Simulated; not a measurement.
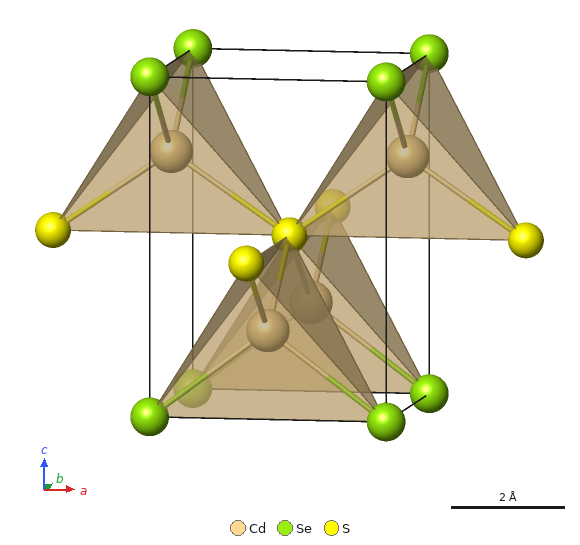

This is the input geometry for a relaxation of solid Cd2SeS (a generated structure, set up in P-4m2). Style: polyhedral. Shown: the cell of the calculation, slightly off an axis.

Theory: DFT PBE, scalar-relativistic, plane waves, PAW.

Input
```yaml
crystal:
  lattice:
    - [4.270496107, 0.0, 0.0]
    - [0.0, 4.270496107, 0.0]
    - [0.0, 0.0, 6.0867201998]
  atoms:
    - { symbol: Cd, position: [0.5, 0.0, 0.2612095865] }
    - { symbol: Cd, position: [0.0, 0.5, 0.7387904135] }
    - { symbol: Se, position: [0.0, 0.0, 0.0] }
    - { symbol: S, position: [0.5, 0.5, 0.5] }
basis:
  ecutwfc: 420
kpoints:
  mp_grid: { grid: [6, 6, 6] }
hamiltonian:
  xc: pbe
scf:
  occupations: { method: gaussian, width: 0.02 }
output:
  forces: true
  stress: true
  eigenvalues: true
  write_density: true
  write_potential: true
  elf: true
  volumetric_format: npy
relax:
  adjacent_minimum: "off"
  f_tol: 0.01
  max_steps: 80
  cell: { stress_tol: 0.05 }
```

Run as
```bash
dft run input.yaml --threads 1 --pin off --max-ram 2560MiB --backend cpu --events-out ev --progress --plain --runs-dir out
```

Where does the relaxation end?

Answer. The largest moves relative to the cell, 0.005 Å, are those of Cd1 and Cd2. Cd2 goes along −c. S and Se stay in place. The volume changes by +0.3 %, with a = b 4.270 → 4.286 Å (+0.4 %), c 6.087 → 6.060 Å (−0.4 %). Among the contacts that change: Cd1–Se3 2.662 → 2.667 Å. The space group stays P-4m2 (No. 115). The energy falls by 0.1 meV per atom in 3 accepted moves (4 points after the start). Largest force component: 0.035 eV/Å at the start, 0.0013 eV/Å at the end. Pressure: 0.14 GPa at the start and 0.00 GPa at the end. At 1 point the geometry stayed and the basis and grid were re-selected for the new cell (energy shift of less than 0.05 meV per atom at most each time).

Step by step:

| step | E − E(0), meV/atom | largest force component, eV/Å | pressure, GPa | volume, Å³/atom | note |
| --- | --- | --- | --- | --- | --- |
| 0 | 0.00 | 0.0351 | 0.14 | 27.751 |  |
| 1 | -0.08 | 0.0220 | -0.06 | 27.860 |  |
| 2 | -0.12 | 0.0035 | -0.02 | 27.835 |  |
| 3 | -0.13 | 0.0013 | 0.00 | 27.826 |  |
| 4 | -0.15 | 0.0013 | 0.00 | 27.826 | same geometry, new basis |

Final geometry:

```
CELL_PARAMETERS angstrom
4.28579 0.00000 0.00000
0.00000 4.28579 0.00000
0.00000 0.00000 6.05957
ATOMIC_POSITIONS crystal
Cd 0.50000 0.00000 0.26198
Cd 0.00000 0.50000 0.73802
Se 0.00000 0.00000 0.00000
S 0.50000 0.50000 0.50000
```

Cost: the PBE cell relaxation behind this (4 atoms in its input) took 2.5 min of wall time on one thread of Arm Neoverse N1, with a peak memory of 0.43 GiB. The host was shared, so the time is rough. The program was a development build.
